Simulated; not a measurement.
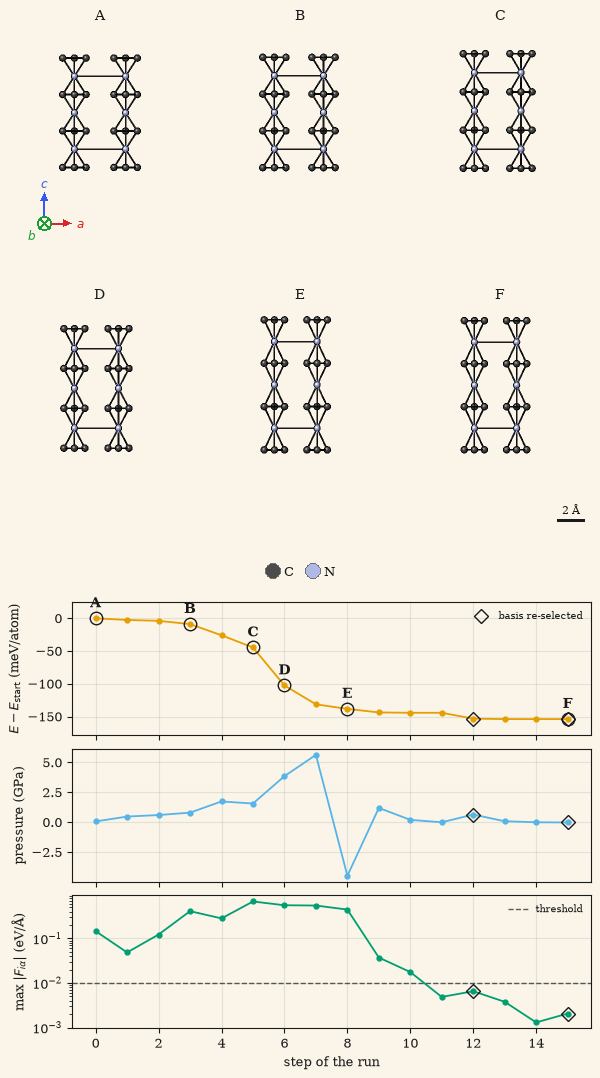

Frames of a relaxation of a crystal of C3N (a generated structure, set up in P6_3/mcm), marked on the history of the run. Style: ball-and-stick. Shown: the cell of the calculation, along the b axis.

Theory: DFT PBE, scalar-relativistic, plane waves, PAW.

Input file:
```yaml
crystal:
  lattice:
    - [4.4699171801, 0.0, 0.0]
    - [-2.23495859, 3.8710618308, 0.0]
    - [0.0, 0.0, 5.5125481427]
  atoms:
    - { symbol: C, position: [0.7723291392, 0.0, 0.75] }
    - { symbol: C, position: [0.7723291392, 0.7723291392, 0.25] }
    - { symbol: C, position: [0.2276708608, 0.0, 0.25] }
    - { symbol: C, position: [0.2276708608, 0.2276708608, 0.75] }
    - { symbol: C, position: [0.0, 0.7723291392, 0.75] }
    - { symbol: C, position: [0.0, 0.2276708608, 0.25] }
    - { symbol: "N", position: [0.0, 0.0, 0.5] }
    - { symbol: "N", position: [0.0, 0.0, 0.0] }
basis:
  ecutwfc: 420
kpoints:
  mp_grid: { grid: [12, 12, 8] }
hamiltonian:
  xc: pbe
scf:
  occupations: { method: gaussian, width: 0.1 }
output:
  forces: true
  stress: true
  eigenvalues: true
  write_density: true
  write_potential: true
  elf: true
  volumetric_format: npy
relax:
  adjacent_minimum: "off"
  f_tol: 0.01
  max_steps: 80
  cell: { stress_tol: 0.05 }
```

Launched with:
```bash
dft run input.yaml --threads 1 --pin off --max-ram 2560MiB --backend cpu --events-out ev --progress --plain --runs-dir out
```

Describe the path.

The largest moves relative to the cell, 0.038 Å, are those of C1, C2, C3, C4, C5 and C6. C2 goes along [−1 −1 0]. N stays in place. Cell: a = b 4.470 → 3.688 Å (−17.5 %), c 5.513 → 6.506 Å (+18.0 %). Volume −19.6 %. Some distances before and after: C1–C4 1.763 → 1.521 Å, C1–N7 1.713 → 1.848 Å. Bond angles that change, for instance: N7–C2–N8 107.1° → 123.3°, C1–N8–C2 118.1° → 131.4°, C3–C2–N7 59.0° → 65.7°. The space group stays P6_3/mcm (No. 193). The energy falls by 154 meV per atom in 13 accepted moves (15 points after the start). The largest force component goes from 0.15 to 0.0021 eV/Å. Pressure: 0.07 GPa at the start and −0.01 GPa at the end. At 2 points the geometry stayed and the basis and grid were re-selected for the new cell (energy shift of 8.9 meV per atom at most each time). Energy changes below include the shifts from bases selected anew. From step 0 to 3: C atoms move most (0.04 Å), volume −7.2 %, energy −8.8 meV per atom. From step 3 to 5: volume −6.6 %, energy −35.7 meV per atom. From step 5 to 6: volume −6.5 %, energy −57.9 meV per atom. From step 6 to 8: volume +2.0 %, energy −35.8 meV per atom. From step 8 to 15: volume −2.9 %, energy −15.5 meV per atom.

Time and hardware: a run of the PBE cell relaxation behind this (8 atoms in its input) took 91 s on one thread of AMD EPYC 9R45 (Zen 5), with a peak memory of 0.54 GiB. The host was shared, and the program was a development build.
